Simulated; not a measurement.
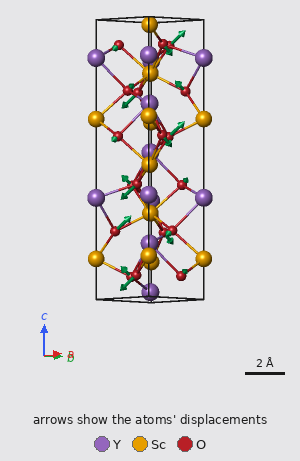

Normal modes of solid YScO₃ (a generated structure), space group R3c (No. 161), at the zone centre. The optical levels lie at 159, 188 (×2), 214, 230 (×2), 263 (×2), 278, 283 (×2), 308 (×2), 326, 344, 351 (×2), 390, 414 (×2), 445 (×2), 450, 482 (×2), 524, 619 cm⁻¹. One mode is drawn. Displacements are drawn as green arrows; their common scale and sign are arbitrary. A ball-and-stick model of the conventional cell (3 times the calculation's cell), seen from a free direction. Lengths and directions refer to the drawn axes.

All numbers below come from DFT PBE, scalar-relativistic, plane waves, PAW. (plane-wave cutoff 420 eV; k-point mesh 6 × 6 × 6; occupations fixed; no spin polarisation)

Frequencies are those without the non-analytic (LO–TO) term.

> Which of these frequencies is the drawn mode's?

The level at 482 cm⁻¹. This is the E mode (doubly degenerate; one member of the set is drawn), optical level 16 of 18, counted from below, infrared- and Raman-active by symmetry. The Y and Sc atoms hardly move; it stretches short O–Sc bonds (2.07 Å). Its infrared intensity is 0.26 (D/Å)²/amu for the set.

Run time: the PBE phonon run behind this needed 25 min on one thread of AMD EPYC 7R43 (Zen 3), with a peak memory of 1.9 GiB. Command: `dft run input.yaml --threads 1 --pin off --max-ram 2560MiB --backend cpu --events-out ev --progress --plain --runs-dir out`. The host was shared with other jobs. The program was a development build.
